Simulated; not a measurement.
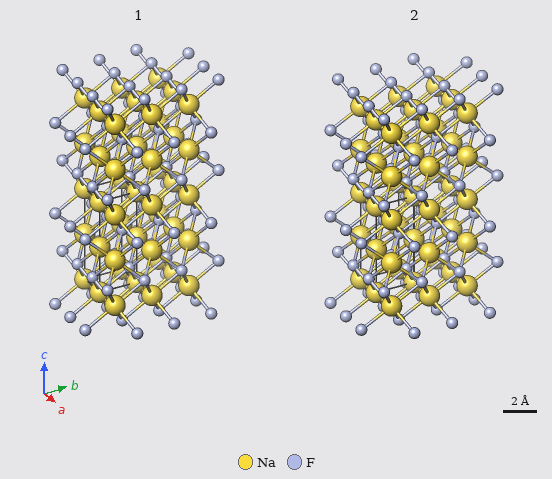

Two geometries of solid NaF (a generated structure, set up in P6_3/mmc), drawn at one scale. One is the start of a relaxation, the other its converged end. The picture is a ball-and-stick view of the cell of the calculation, repeated 2 × 2 × 2 with one cell outlined, seen slightly off an axis.

All numbers below come from DFT PBE, scalar-relativistic, plane waves, PAW. Set-up: plane-wave cutoff 420 eV; k-point mesh 9 × 9 × 6; occupations gaussian; smearing width 0.02 eV; no spin polarisation; cell and atoms relaxed; force threshold 0.01 eV/Å; at most 45 steps.

Which one is relaxed?

Structure 1 is the relaxed one. Case: stacking AA. The atoms keep their places relative to the cell (all moves are under 0.005 Å). The volume changes by +0.6 %, with a = b 3.323 → 3.254 Å (−2.1 %), c 5.427 → 5.694 Å (+4.9 %). Near-neighbour distances that change, for instance: Na–Na 2.713 → 2.847 Å, Na–Na 3.323 → 3.254 Å, F–Na 2.350 → 2.357 Å. Bond angles that change, for instance: Na–F–Na 70.5° → 74.3°, F–Na–F 90.0° → 92.7°, F–Na–F 90.0° → 87.3°. The space group stays P6_3/mmc (No. 194). Over 6 accepted moves (9 points after the start) the energy falls by 11.6 meV per atom. All forces vanish by symmetry, so only the cell relaxes. The pressure goes from 0.46 to 0.00 GPa. At 3 points the geometry stayed and the basis and grid were re-selected for the new cell (energy shift of 1.0 meV per atom at most each time).

Timing: the PBE cell relaxation behind this (4 atoms in its input) needed 19 s of wall time on one thread of Arm Neoverse V2, with a peak memory of 0.33 GiB. Command: `dft run input.yaml --threads 1 --pin off --max-ram 2560MiB --backend cpu --events-out ev --progress --plain --runs-dir out`. The host was shared, and the program was a development build.
